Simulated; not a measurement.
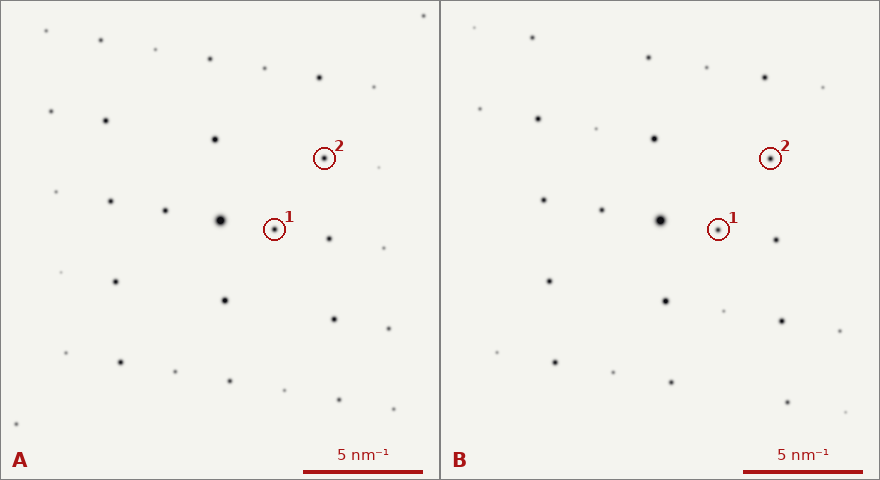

Kinematic electron diffraction patterns (200 kV, B = 0.5 Å², same scale) along [111] of the run's own cell, for the start and the end of one relaxation of BAs with DFT PBE, scalar-relativistic, plane waves, PAW. k mesh 12×8×6. The start is a generated model structure, and the relaxation ends in the nearest stationary point of its symmetry, not necessarily the ground state. Spot 1 is 0 -1 1 and spot 2 is 1 -2 1 in both.

Start structure:

```
B As
1.0
     3.20148    0.00000    0.00000
     0.00000    4.90757    0.00000
     0.00000    0.00000    7.02669
B As
2 2
Direct
  0.25000 0.50000 0.56167
  0.75000 0.50000 0.43833
  0.25000 0.50000 0.25861
  0.75000 0.50000 0.74139
```

Question: Which pattern belongs to the start structure, and which to the relaxed one?

Answer: B is the start: its cell gives d(1) = 4.023 Å, d(2) = 1.877 Å and an angle of 38.7°. A is the relaxed structure, with d(1) = 4.279 Å (+6.4 %), d(2) = 1.956 Å (+4.2 %) and 40.4°.

Question: Name reflections whose intensity changes strongly on relaxation.

Answer: 0 3 -3, 2 1 -3 come into sight.

Question: What did the relaxation do to the structure and the energy?

Answer: The volume changed by +12.6 % to 31.09 Å³ an atom; with the mean shift removed, the atoms moved by up to 0.09 Å relative to the cell; the space group stayed Pmma (No. 51); the free energy fell by 2.1 meV an atom. Relaxed cell: a = 3.202 Å, b = 5.242 Å, c = 7.408 Å, α = 90.00°, β = 90.00°, γ = 90.00°.

The PBE cell relaxation behind this (4 atoms in its input) needed 4.4 min of wall time on one thread of Arm Neoverse V2, with a peak memory of 0.57 GiB. The command was `dft run input.yaml --threads 1 --pin off --max-ram 2560MiB --backend cpu --events-out ev --progress --plain --runs-dir out`. The host was shared with other jobs. The program was a development build.
